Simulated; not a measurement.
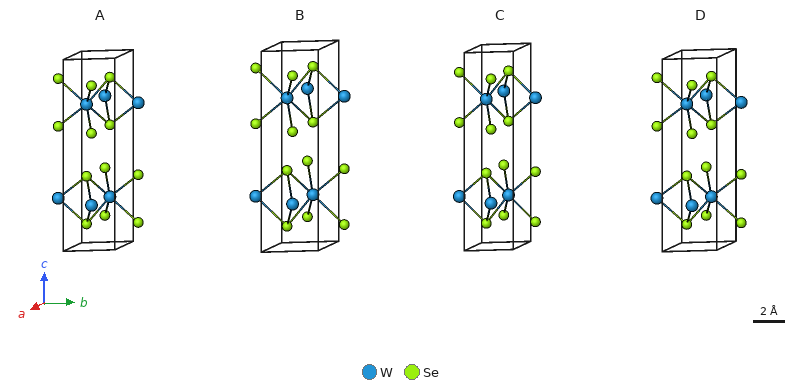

4 geometries from one relaxation of a crystal of WSe2 (built on the 2H (MoS2) bulk type), in shuffled order. A ball-and-stick model of the cell of the calculation, seen slightly off an axis.

Method: DFT, PBEsol, plane waves, PAW. (plane-wave cutoff 420 eV; k-point mesh 6 × 6 × 2; occupations fermi dirac; smearing width 0.03 eV; no spin polarisation; cell and atoms relaxed; force threshold 0.01 eV/Å; at most 120 steps)

> Order the frames from highest to lowest energy.

B, D, A, C. They are steps 0, 1, 2, 6, at +1046 meV per atom, +293 meV per atom, +72.9 meV per atom relative to the last. The largest moves relative to the cell, 0.16 Å, are those of Se atoms. W stays in place. The drawn cell changes as follows: a = b 3.809 → 3.272 Å (−14.1 %), c 13.378 → 13.201 Å (−1.3 %); the volume changes by −27.2 %. Near-neighbour distances that change, for instance: Se–Se 3.809 → 3.272 Å, Se–Se 3.719 → 3.348 Å, Se–W 2.880 → 2.524 Å. Among the angles between lasting bonds that change: Se–W–Se 80.4° → 83.1°. The space group stays P6_3/mmc (No. 194). Over 5 accepted moves (6 points after the start) the energy falls by 1046 meV per atom. The largest force component goes from 3.4 to 0.0028 eV/Å. Pressure: −24.35 GPa at the start and −0.03 GPa at the end. At 1 point the geometry stayed and the basis and grid were re-selected for the new cell (energy shift of 0.7 meV per atom at most each time). The run took 17 s on 2 threads of AMD EPYC 7R13 Processor (Zen 3), on a shared host, peak memory 0.67 GiB.
